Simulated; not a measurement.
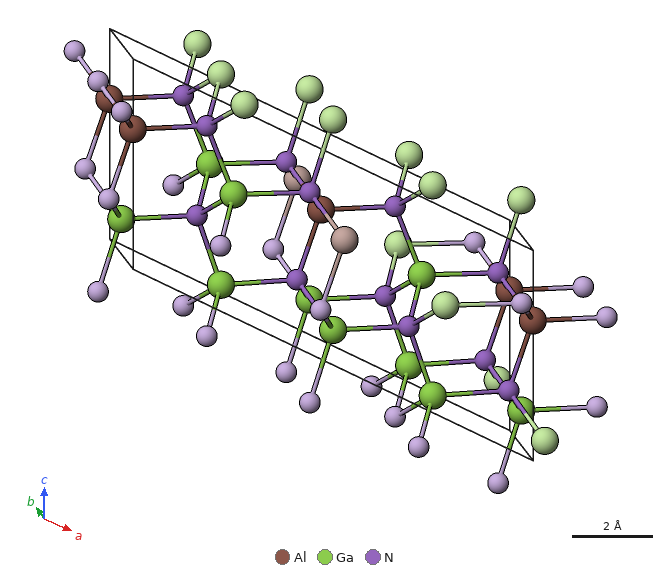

The image is a ball-and-stick drawing of a crystal, viewed slightly off an axis. The frame is the conventional unit cell; atoms at its boundary are shown with their periodic copies. Atoms of adjacent cells appear where they bond to atoms in the box, in fainter colours.

AlGa₃N₄, space group Cm (No. 8), a = 11.646 Å, b = 3.164 Å, c = 5.477 Å, α = 90.00°, β = 118.05°, γ = 90.00°. The cell started as a structure type filled with these elements by a generator (whether the compound takes this form wasn't checked). Earlier steps of the study, as a rule a relaxation of our own, may have changed the cell and positions, so they can lie some per cent off the listed ones. A calculation with the program used it as input.

This one geometry was computed with an electronic-structure code (DFT, plane waves, PAW) at five levels of theory: PBE0, PBE with spin-orbit coupling, HSE06, PBE and r2SCAN. It was relaxed beforehand with r2SCAN.

Which level gives the highest pressure at this volume, and what does that say about its equilibrium volume?

Answer. Highest: PBE with spin-orbit coupling (5.8 GPa) and PBE (5.8 GPa), which points to the largest equilibrium volume. Lowest, with the smallest volume: PBE0 (-0.3 GPa), HSE06 (-0.2 GPa) and r2SCAN (0.0 GPa). Levels within 0.5 GPa of each other can't be told apart.

How does the band gap change with the level of theory?

Answer. PBE with spin-orbit coupling: a gap of 2.44 eV, direct; PBE: a gap of 2.44 eV, direct; r2SCAN: a gap of 2.90 eV, direct; HSE06: a gap of 3.73 eV, direct; PBE0: a gap of 4.43 eV, direct.

Collect the results in a table.

Answer.
| level | cutoff (eV) | k-mesh of the run's cell | gap (eV) | pressure (GPa) |
| --- | --- | --- | --- | --- |
| PBE0 | 420 | 6×6×4 | 4.43 | -0.3 |
| PBE with spin-orbit coupling | 420 | 8×8×6 | 2.44 | 5.8 |
| HSE06 | 420 | 6×6×4 | 3.73 | -0.2 |
| PBE | 420 | 8×8×6 | 2.44 | 5.8 |
| r2SCAN | 500 | 8×8×6 | 2.90 | 0.0 |

Gaps are taken on the k-mesh, the band path or extra points of each run.

Cost: 5 timed runs behind this (inputs of 8 atoms) needed 11 s to 3.3 min of wall time each (median 65 s), on 4 threads of Arm Neoverse V2. Among them: PBE band structure, 11 s; r2SCAN single point, 19 s; HSE06 single point, 3.2 min; PBE0 single point, 3.3 min. Launch command: `dft run input.yaml --threads 4 --pin off --max-ram 6451MiB --backend cpu --events-out ev --progress --plain --runs-dir out`. This isn't a like-for-like benchmark. The hosts were shared, so the times are rough. The program was a development build.
